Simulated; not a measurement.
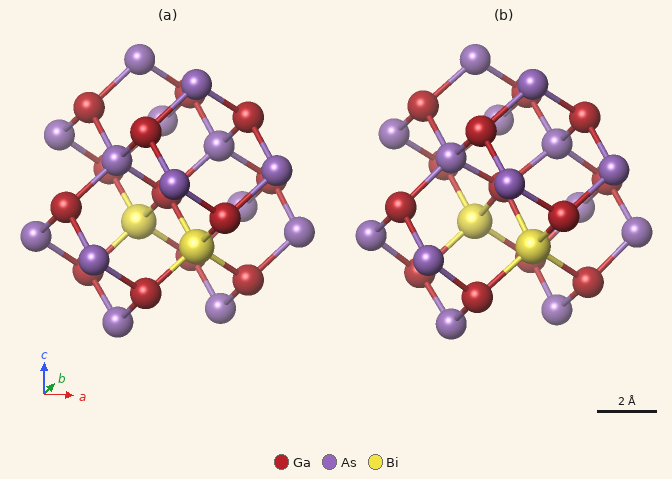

The structure of crystalline Ga$_{32}$As$_{30}$Bi$_{2}$ (a generated structure, set up in P1) before (left) and after (right) a relaxation, at one scale.

The picture is a ball-and-stick view of the atoms within 5.0 Å of the atom that moves most (axes of the cell of the calculation (origin shifted)), seen slightly off an axis.

The calculation used DFT, PBEsol, PAW, plane waves. Set-up: plane-wave cutoff 420 eV; k-point mesh 1 × 1 × 1; mesh shifted by (0.25, 0.25, 0.25); no spin polarisation; cell relaxed at fixed shape; force threshold 0.03 eV/Å; at most 80 steps.

### Summarise the run.

The largest move is that of a Ga atom, 0.23 Å roughly along +c. Largest moves by element: Ga 0.23 Å, As 0.12 Å, Bi 0.07 Å. The lattice vectors keep their values. Some distances before and after: Bi–Ga 2.418 → 2.651 Å, Bi–Ga 2.436 → 2.639 Å, Bi–Ga 2.465 → 2.651 Å, Bi–Ga 2.513 → 2.651 Å. Among the angles between lasting bonds that change: As–Ga–As 109.5° → 117.4°, Bi–Ga–Bi 109.5° → 101.8°, Ga–As–Ga 111.0° → 106.1°. Within 0.06 Å the space group is P1 at the start and Cmm2 at the end; at a tighter tolerance small leftover displacements or strains of the cell lower it. The energy falls by 1.884 eV per cell of the calculation in 4 geometry steps. Largest force component: 2.3 eV/Å at the start, 0.0082 eV/Å at the end. The pressure goes from 0.41 to 0.00 GPa. The run took 6 s on 1 × NVIDIA GB200 with 8 threads of Arm Neoverse-V2, peak memory 2.1 GiB.
